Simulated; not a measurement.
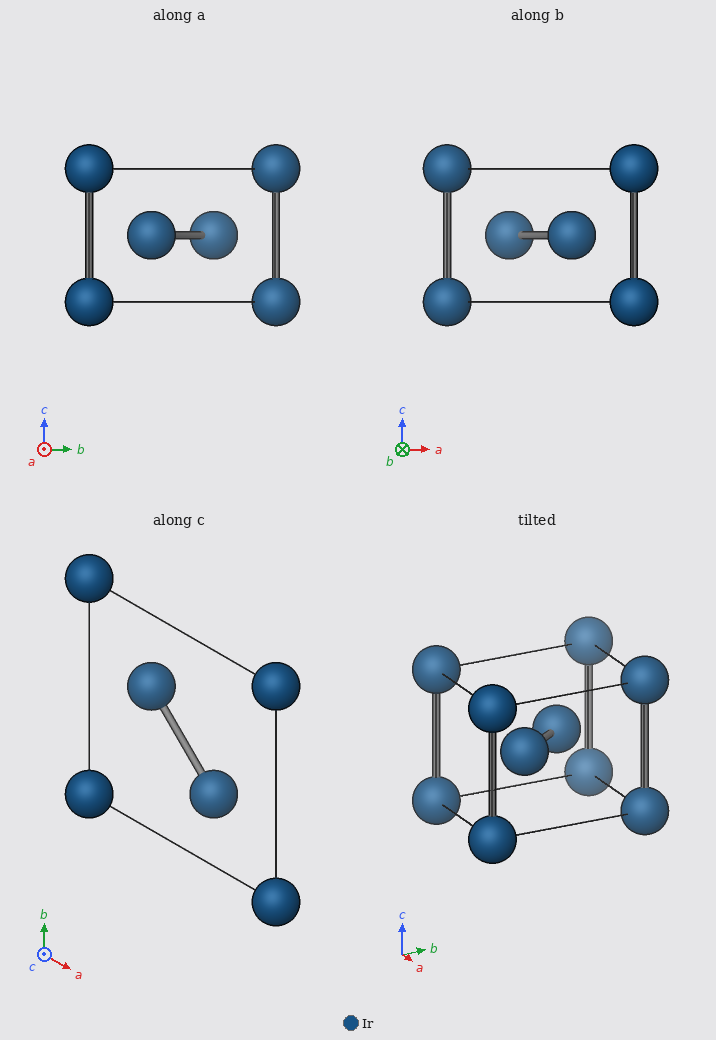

The figure gives a ball-and-stick picture of the atoms, viewed along the a axis, along the b axis, along the c axis and slightly off an axis. Atoms at the boundary of the conventional unit cell (the box) are drawn once for each face, edge or corner they touch.

Lattice parameters: a = 4.397 Å, b = 4.397 Å, c = 2.717 Å, α = 90.00°, β = 90.00°, γ = 120.00°.

> Give the structure in the form of a table of Wyckoff sites.

Space group P6/mmm (No. 191).
| atom | site | x | y | z |
| --- | --- | --- | --- | --- |
| Ir | 1a | 0.0000 | 0.0000 | 0.0000 |
| Ir | 2d | 0.3333 | 0.6667 | 0.5000 |

Its origin is a structure type filled with this element by a generator (whether the element takes this form wasn't checked). Earlier steps of the study may have refined or changed the cell and positions. It went into a calculation with the program.

The run behind this (3 atoms in its input) took 5.1 s of wall time on 2 threads (processor not recorded). The program was a development build.
